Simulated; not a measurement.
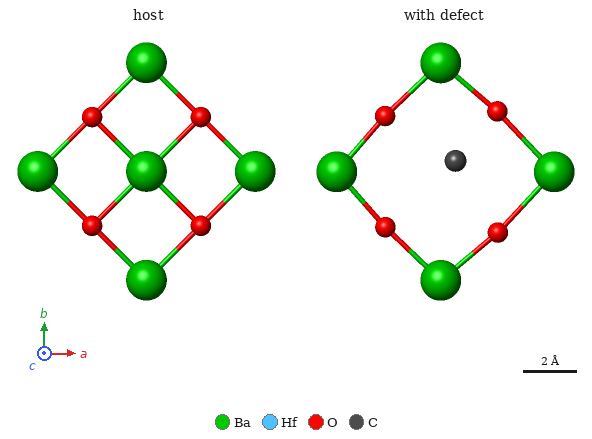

Left: perfect BaHfO3. Right: the same region with one point defect, after relaxing the atoms in a supercell of 40 sites. Style: ball-and-stick. Shown: the atoms within 5.4 Å of one point, in a slice 3.4 Å thick across the line of sight, along the c axis.

Computed with DFT, PBEsol, PAW, plane waves. (plane-wave cutoff 420 eV; k-point mesh 1 × 1 × 1; mesh shifted by (0.25, 0.25, 0.25); no spin polarisation) Fermi-Dirac smearing of 0.01 eV. The axes drawn are those of the host's conventional cell.

**Which defect is it?**

A barium atom is replaced by carbon.

The charge state of the cell is 0.

**How does the lattice respond?**

In the host the Ba atom has 12 O at 2.94 Å; the C atom ends with 1 O at 1.18 Å. Of the host's atoms, an oxygen atom moves furthest from its site, by 1.01 Å. The C atom itself moves about 0.94 Å from where it was put, the exact value depending on how a shift of the host is counted.

Limits of the set-up: the periodic images lie only 8.3 Å apart, so the values are limited by the cell's size.

The PBEsol relaxation behind this (40 atoms in its input) took 1.7 min on 7 threads of Arm Neoverse V2. Command: `dft run in.yaml --threads 7 --pin off --max-ram 13300MiB --runs-dir r --events-out ev --progress --plain`. The machine was shared, so the time is rough. The program was a development build.
